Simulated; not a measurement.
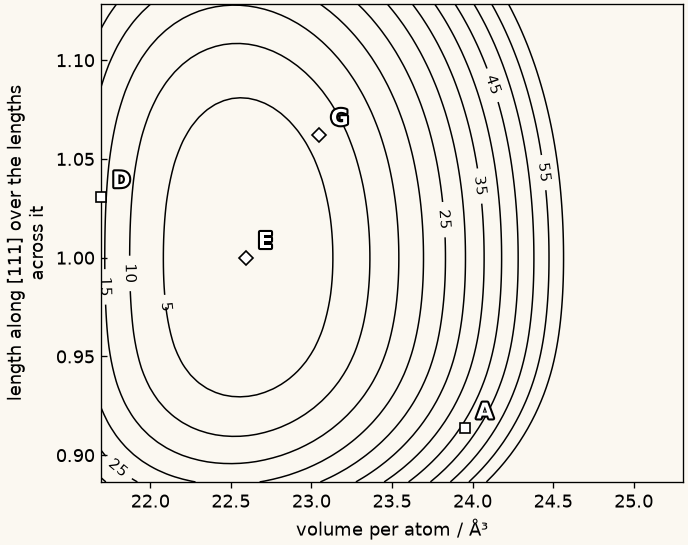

ThS (Fm-3m, No. 225; 2 atoms in the cell). The energy is mapped over volume and the cell's shape. First axis: volume per atom. Second axis: length along [111] over the lengths across it, relative to the cubic cell. Nothing is relaxed (symmetry fixes all fractional coordinates). The grid has 9 × 9 points. Points are written as (first, second). All energies are given in meV/atom relative to the lowest grid point. All numbers below come from DFT PBEsol, scalar-relativistic, plane waves, PAW. Settings: cutoff 420 eV, k-mesh 16×16×16, gaussian smearing 0.15 eV, no spin polarisation.

The picture shows contour lines labelled in meV/atom (none above 60), lettered points. Between grid points the surface is interpolated.

Is D the lowest point of the computed grid?

Answer. No. D lies 16 meV/atom above the lowest grid point, which is at (22.60 Å³, 1.000).

Which space group has the cell at each letter?

Answer. A: R-3m; D: R-3m; E: Fm-3m; G: R-3m.

A run of the calculation behind this (2 atoms in its input) took 8.4 min (wall time) on 2 threads of Arm Neoverse V2. The command was `dft run input.yaml --threads 2 --pin off --max-ram 5120MiB --backend cpu --events-out ev --progress --plain --runs-dir out`. The host was shared with other jobs. The program was a development build.
